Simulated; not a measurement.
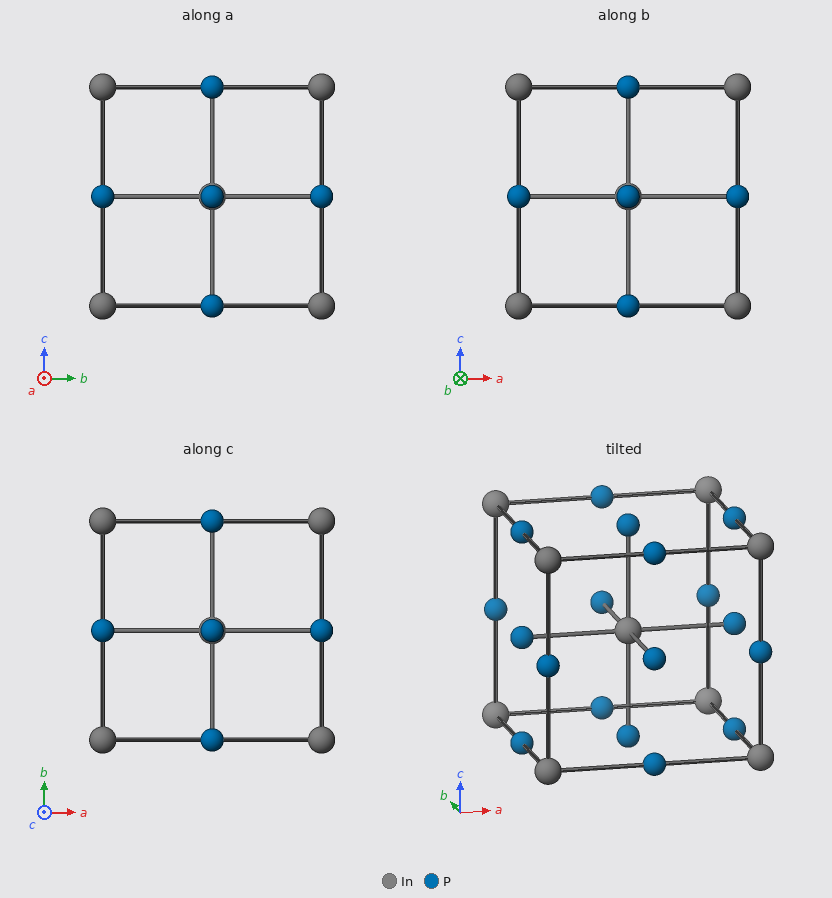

Ball-and-stick representation of a periodic structure, projected along the a axis, along the b axis, along the c axis and slightly off an axis. The edges of the conventional unit cell are marked.

Lattice parameters: a = 5.285 Å, b = 5.285 Å, c = 5.285 Å, α = 90.00°, β = 90.00°, γ = 90.00°.

### Give the atomic positions as a table of Wyckoff sites.

Space group Im-3m (No. 229).
| atom | site | x | y | z |
| --- | --- | --- | --- | --- |
| In | 2a | 0.0000 | 0.0000 | 0.0000 |
| P | 6b | 0.5000 | 0.0000 | 0.0000 |

It goes back to a random cell made by a generator, so it need not be a real form of the compound. A relaxation with DFT PBE, scalar-relativistic, plane waves, PAW gave the geometry drawn.

Time and hardware: the PBE cell relaxation behind this (4 atoms in its input) took 19 s of wall time on one thread of Arm Neoverse V1, with a peak memory of 0.39 GiB. The host was shared, so the time is rough. The program was a development build.
